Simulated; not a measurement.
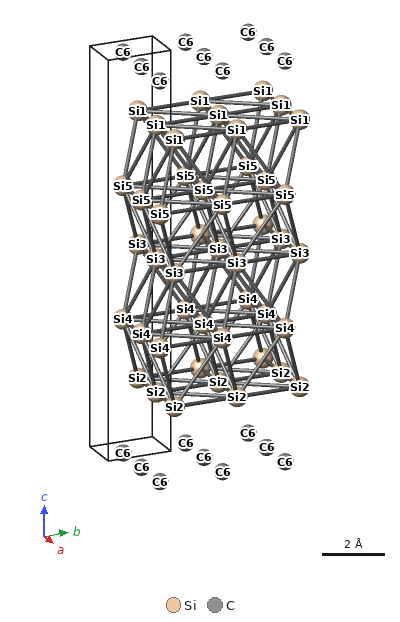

The input geometry of the first run (ball-and-stick view of the cell of the calculation, repeated 3 × 3 × 1, seen slightly off an axis; atoms are numbered from 1 in the order of the input). An atom can appear more than once, as a periodic image.

# Two runs on Si$_{5}$C

System: Si$_{5}$C (P-6m2, 6 atoms in the cell).
Method of the first run: DFT PBE, scalar-relativistic, plane waves, PAW, spin-polarised.

The structure was made by a generator, so it may or may not be a known phase. Text and figures count atoms from 1; the logs count them from 0 in places.

Input file, the first run:
```yaml
crystal:
  lattice:
    - [2.77651066, 0.0, 0.0]
    - [-1.38825533, 2.40452877, 0.0]
    - [0.0, 0.0, 13.30012258]
  atoms:
    - { symbol: Si, position: [0.33333333, 0.66666667, 0.83333333] }
    - { symbol: Si, position: [0.33333333, 0.66666667, 0.16666667] }
    - { symbol: Si, position: [0.33333333, 0.66666667, 0.5] }
    - { symbol: Si, position: [0.66666667, 0.33333333, 0.33333333] }
    - { symbol: Si, position: [0.66666667, 0.33333333, 0.66666667] }
    - { symbol: C, position: [0.66666667, 0.33333333, 0.0], spin: 1.0 }
basis:
  ecutwfc: 420
kpoints:
  mp_grid: { grid: [6, 6, 2] }
hamiltonian:
  xc: pbe
scf:
  occupations: { method: gaussian, width: 0.1 }
  lower_state_search: "off"
output:
  forces: true
  stress: true
  eigenvalues: true
  populations: true
magnetization:
  spin_polarized: true
```

Command:
```bash
dft run input.yaml --threads 1 --pin off --max-ram 2560MiB --backend cpu --events-out ev --progress --plain --runs-dir out
```

Hardware: 1 thread of Intel Xeon @ 2.50GHz (Skylake/Cascade Lake), 189 GiB of memory available, shared host.

Output, shortened to warnings, some set-up lines, iterations and results (the first run):
```
WARN: the starting moments were not kept: the SCF closed with an absolute magnetisation of 1.0e-5 μB, where they sum to 1 μB in size (1 site). That is at most 0.1 of that sum. Measured as dr2_m measures the in/out step, that magnetisation stands 5.0e-12 eV from none, at or under the dr2_threshold of 1.0e-7 eV: it is no larger than a step whose dr2_m would equal this threshold. The system may hold …
Basis set: ecut = 420 eV, 1749 PW (Γ), exchange–correlation on 40×40×180 points (8 copies of the dense FFT grid, shifted against one another)
Symmetry: 12 space group operations
k-points: 14 of 72 (time reversal used)
Initial density: superposition of atomic densities (chi_scale 0.1, normalization cell, long waves 88 % of neutral atoms (reshape's long-wave potential 1.88 eV rms, cloud 1.87 Å wide))
[...]
SCF iter   1: F=—  HF=-3422.672323 eV  |F-HF|=—  |Δ(HF+E_count)|=         —  Δρ=2.77e-2 (↑2.77e-2 ↓1.18e-2)  dr2=1.17e1  dr2_m=1.02e-1  M=0.448 μB ∫|m|=0.535 μB  β_m=0.30  …
SCF iter   2: F=—  HF=-3422.316835 eV  |F-HF|=—  |Δ(HF+E_count)|=   3.55e-1  Δρ=1.55e-2 (↑1.55e-2 ↓9.21e-3)  dr2=3.43e0  dr2_m=5.05e-2  M=0.424 μB ∫|m|=0.516 μB  β_m=0.30  …
SCF iter   3: F=—  HF=-3422.305960 eV  |F-HF|=—  |Δ(HF+E_count)|=   1.09e-2  Δρ=1.43e-2 (↑7.26e-3 ↓1.43e-2)  dr2=4.02e0  dr2_m=5.02e-2  M=0.232 μB ∫|m|=0.401 μB  β_m=0.30  …
SCF iter   4: F=—  HF=-3422.379622 eV  |F-HF|=—  |Δ(HF+E_count)|=   7.37e-2  Δρ=1.24e-2 (↑1.24e-2 ↓6.02e-3)  dr2=5.16e0  dr2_m=2.63e-2  M=0.285 μB ∫|m|=0.383 μB  β_m=0.30  …
SCF iter   5: F=—  HF=-3422.198252 eV  |F-HF|=—  |Δ(HF+E_count)|=   1.81e-1  Δρ=6.81e-3 (↑6.81e-3 ↓4.40e-3)  dr2=1.16e-1  dr2_m=2.43e-2  M=0.167 μB ∫|m|=0.320 μB  β_m=0.30  …
[... 15 lines ...]
SCF iter  21: F=-3422.237880 eV  HF=-3422.237880 eV  |F-HF|=1.49e-9  |Δ(HF+E_count)|=   1.09e-7  Δρ=1.80e-6 (↑1.59e-6 ↓1.80e-6)  dr2=5.50e-9  dr2_m=1.86e-9  M=0.000 μB …
SCF iter  22: F=-3422.237880 eV  HF=-3422.237880 eV  |F-HF|=1.72e-8  |Δ(HF+E_count)|=   4.93e-9  Δρ=7.63e-7 (↑7.63e-7 ↓5.06e-7)  dr2=1.78e-8  dr2_m=1.19e-10  M=0.000 μB …
SCF iter  23: F=-3422.237880 eV  HF=-3422.237880 eV  |F-HF|=3.73e-9  |Δ(HF+E_count)|=  1.86e-10  Δρ=3.83e-7 (↑3.83e-7 ↓3.44e-7)  dr2=3.93e-9  dr2_m=6.21e-11  M=0.000 μB …
SCF iter  24: F=-3422.237880 eV  HF=-3422.237880 eV  |F-HF|=4.39e-10  |Δ(HF+E_count)|=  2.27e-11  Δρ=2.00e-7 (↑1.41e-7 ↓2.00e-7)  dr2=4.91e-10  dr2_m=2.01e-11  M=0.000 μB …
SCF 1 converged in 24 iterations: F = -3422.237880 eV  dr2 = 4.91e-10
SCF converged after 24 iterations
Magnetization: 0.0000 μB (12.0000 up, 12.0000 down)
Absolute magnetization: 0.0000 μB (∫|ρ↑−ρ↓|, with the PAW one-centre terms)
Spin contamination: 0.0000 ħ² per cell (⟨S²⟩ above its minimum at these occupations)
Per-site moments (μB) at R_I (Å): [(7.158018672827846e-8, 1.1284247777770593), (7.158018672830578e-8, 1.128424777777059), (1.9182698855992286e-6, 1.1284248222335638), (1.1747545747269547e-6, 1.128424777777059), (1.1747545747152697e-6, 1.1284247777770593), (-6.674363575424732e-8, 1.1284248222335638)]
Free energy (F): -3422.237880 eV
Harris-Foulkes:  -3422.237880 eV  (|F-HF|=4.39e-10)
Internal energy: -3422.227070 eV  (E = F + TS)
E sigma→0 (E₀):  -3422.232475 eV
Entropy (-TS):   -0.010810 eV (-1.802 meV/atom)
Fermi energy:    8.958262 eV
--- Per-component energies (eV) ---
  E_band       = 85.968871
  E_kinetic    = 270.897862
  E_local      = -75.126611  (includes V_loc(G=0)·N_el)
  E_nonlocal   = 154.341092
  E_hartree    = 19.062282
  E_xc         = -321.235968
  E_vxc        = -289.441138  (∫ρ·V_xc dr)
  E_paw        = -2657.142059  (= ΣΔE_a)
  E_vpaw       = -12.826942  (= ΣTr[D̂ρ^β])
  E_aug_tail   = 0.000037  (compensation charges beyond the density's cutoff)
  E_ewald      = -813.023705
  E_smearing   = -0.010810  (= −TS)
  E_closure    = 0.000000  (closes the sum)
  Σ components = -3422.237880   (vs F -3422.237880, Δ=0.00e0)
--- Forces (eV/Å), atoms counted from 1 ---
  atom   1  Si     0.00000000    -0.00000000     1.38673732
  atom   2  Si     0.00000000    -0.00000000    -1.38673732
  atom   3  Si     0.00000000    -0.00000000     0.00000000
  atom   4  Si     0.00000000     0.00000000     0.17991403
  atom   5  Si     0.00000000     0.00000000    -0.17991403
  atom   6  C      0.00000000     0.00000000     0.00000000
  max |Σ_I F_I| component: 2.22e-16 eV/Å
--- Stress (GPa, compression-positive) ---
       -4.785470       0.000000       0.000000
        0.000000      -4.785470       0.000000
        0.000000       0.000000     -16.425058
  P = ⅓ Tr σ = -8.6653 GPa (-86.653 kbar)
--- Löwdin populations: 6 sites ---
  site symbol       q [e]    m [muB]
     0     Si      3.7441     0.0000
     1     Si      3.7441     0.0000
     2     Si      3.9102     0.0000
     3     Si      3.9097     0.0000
     4     Si      3.9097     0.0000
     5      C      4.3135    -0.0000
  spilling = 0.019531 (of n_electrons = 24.000000)
```

For the second run the input was changed thus:
```diff
-    - { symbol: C, position: [0.66666667, 0.33333333, 0.0], spin: 1.0 }
+    - { symbol: C, position: [0.66666667, 0.33333333, 0.0] }
-  populations: true
-magnetization:
-  spin_polarized: true
```

What does this change do to the results?

The energy is the same within 0.01 meV per atom. The SCF takes 7 iterations against 24. On the same kind of shared host the second run took about 0.23 times as long. The two runs start from different initial densities, which also moves the count.

Output, shortened to warnings, some set-up lines, iterations and results (the second run):
```
Basis set: ecut = 420 eV, 1749 PW (Γ), exchange–correlation on 40×40×180 points (8 copies of the dense FFT grid, shifted against one another)
Symmetry: 12 space group operations
k-points: 14 of 72 (time reversal used)
Initial density: superposition of atomic densities (neutral atoms: chi_scale 0, normalization atom), corrected by the library's trained network
[...]
SCF iter   1: F=—  HF=-3422.238473 eV  |F-HF|=—  |Δ(HF+E_count)|=         —  Δρ=3.54e-3  dr2=2.24e-2  ethr=1.77e-3  ⟨swp⟩=6.7  Hψ=3413  notcnv=0  defer=19
SCF iter   2: F=—  HF=-3422.237753 eV  |F-HF|=—  |Δ(HF+E_count)|=   7.20e-4  Δρ=1.59e-3  dr2=6.54e-3  ethr=9.35e-5  ⟨swp⟩=1.0  Hψ=448  notcnv=0  defer=23
SCF iter   3: F=—  HF=-3422.237739 eV  |F-HF|=—  |Δ(HF+E_count)|=   1.36e-5  Δρ=8.69e-4  dr2=1.31e-3  ethr=2.73e-5  ⟨swp⟩=1.1  Hψ=253  notcnv=0  defer=23
SCF iter   4: F=—  HF=-3422.237806 eV  |F-HF|=—  |Δ(HF+E_count)|=   6.70e-5  Δρ=3.30e-4  dr2=1.13e-4  ethr=5.44e-6  ⟨swp⟩=1.0  Hψ=252  notcnv=0  defer=23
SCF iter   5: F=—  HF=-3422.237818 eV  |F-HF|=—  |Δ(HF+E_count)|=   1.21e-5  Δρ=7.06e-5  dr2=1.09e-5  ethr=4.72e-7  ⟨swp⟩=1.1  Hψ=263  notcnv=0  defer=23
SCF iter   6: F=—  HF=-3422.237880 eV  |F-HF|=—  |Δ(HF+E_count)|=   6.15e-5  Δρ=1.57e-5  dr2=6.23e-7  ethr=4.54e-8  ⟨swp⟩=1.3  Hψ=274  notcnv=0  defer=23
SCF iter   7: F=-3422.237880 eV  HF=-3422.237880 eV  |F-HF|=4.22e-8  |Δ(HF+E_count)|=   9.40e-9  Δρ=3.53e-6  dr2=4.99e-8  ethr=4.17e-10  ⟨swp⟩=9.2  Hψ=1673  notcnv=0
SCF 1 converged in 7 iterations: F = -3422.237880 eV  dr2 = 4.99e-8
SCF converged after 7 iterations
Free energy (F): -3422.237880 eV
Harris-Foulkes:  -3422.237880 eV  (|F-HF|=4.22e-8)
Internal energy: -3422.227068 eV  (E = F + TS)
E sigma→0 (E₀):  -3422.232474 eV
Entropy (-TS):   -0.010811 eV (-1.802 meV/atom)
Fermi energy:    8.958261 eV
--- Per-component energies (eV) ---
  E_band       = 85.968693
  E_kinetic    = 270.898284
  E_local      = -75.127614  (includes V_loc(G=0)·N_el)
  E_nonlocal   = 154.341173
  E_hartree    = 19.062874
  E_xc         = -321.236007
  E_vxc        = -289.441189  (∫ρ·V_xc dr)
  E_paw        = -2657.142109  (= ΣΔE_a)
  E_vpaw       = -12.826988  (= ΣTr[D̂ρ^β])
  E_aug_tail   = 0.000037  (compensation charges beyond the density's cutoff)
  E_ewald      = -813.023705
  E_smearing   = -0.010811  (= −TS)
  E_closure    = -0.000000  (closes the sum)
  Σ components = -3422.237880   (vs F -3422.237880, Δ=0.00e0)
--- Forces (eV/Å), atoms counted from 1 ---
  atom   1  Si    -0.00000000    -0.00000000     1.38680092
  atom   2  Si     0.00000000    -0.00000000    -1.38680092
  atom   3  Si     0.00000000     0.00000000     0.00000000
  atom   4  Si    -0.00000000     0.00000000     0.17988974
  atom   5  Si    -0.00000000     0.00000000    -0.17988974
  atom   6  C      0.00000000     0.00000000     0.00000000
  max |Σ_I F_I| component: 1.94e-16 eV/Å
--- Stress (GPa, compression-positive) ---
       -4.785535       0.000000       0.000000
       -0.000000      -4.785535       0.000000
        0.000000       0.000000     -16.424772
  P = ⅓ Tr σ = -8.6653 GPa (-86.653 kbar)
```

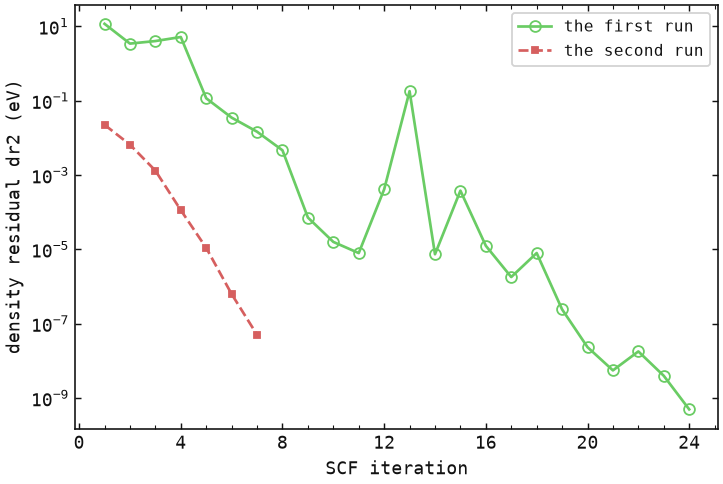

Convergence of the two runs: density residual dr2 against the SCF iteration. The first run takes 24 iterations in all, and the second run takes 7.

The two runs side by side:

| quantity | the first run | the second run |
| --- | --- | --- |
| outcome | converged | converged |
| free energy per atom (eV) | −570.3730 | −570.3730 |
| energy per atom, smearing taken to zero (eV) | −570.3721 | −570.3721 |
| gap on the mesh (eV) | 0.00 | 0.00 |
| net moment of the cell (μB) | 0.00 | – |
| absolute moment of the cell (μB) | 0.00 | – |
| pressure (GPa) | −8.67 | −8.67 |
| largest force (eV/Å) | 1.387 | 1.387 |
| SCF iterations | 24 | 7 |
| irreducible k-points | 14 | 14 |
| plane waves at Γ | 1749 | 1749 |
| wall time (shared host) | 20 s | 4.7 s |

For the first run: Warnings: starting moments were lost or changed.
